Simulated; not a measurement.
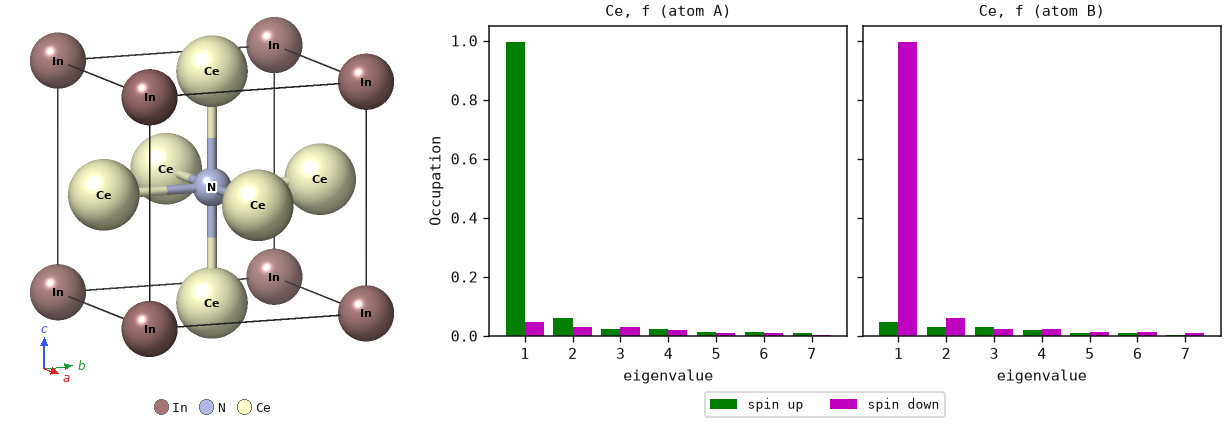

Eigenvalues of the local occupation matrix of the f shell, one panel for each unlike atom (Löwdin-orthogonalised atomic projectors). The structure is drawn too.

The material is Ce₃InN, space group Pm-3m (No. 221), 10 atoms in the cell; a = 4.93 Å, b = 4.93 Å, c = 9.86 Å, α = 90.00°, β = 90.00°, γ = 90.00°.

Computed with an electronic-structure code: DFT with r2SCAN, PAW plane waves, U = 4.58 eV, J = 0.47 eV on Ce f, spin-polarised, 4×4×2 k mesh, 500 eV cutoff, Fermi-Dirac smearing of 0.1 eV.

### How many states of the shell are filled, counting eigenvalues over 0.6?

Counting eigenvalues over 0.6 as filled, Ce (atom A) has 1 filled f state (f¹), 1 up and 0 down; the eigenvalues sum to 1.3; Ce (atom B) has 1 filled f state (f¹), 0 up and 1 down; the eigenvalues sum to 1.3. The small eigenvalues come from mixing with neighbours' orbitals.

The run may have settled in a state above the lowest, so this need not be the ground state. The structure was built from a prototype or by substitution, so it need not be a known phase. The cell is at 7 GPa in this functional.

Cost: the run behind this (10 atoms in its input) took 3.2 min on 2 threads (processor not recorded). The program was a development build.
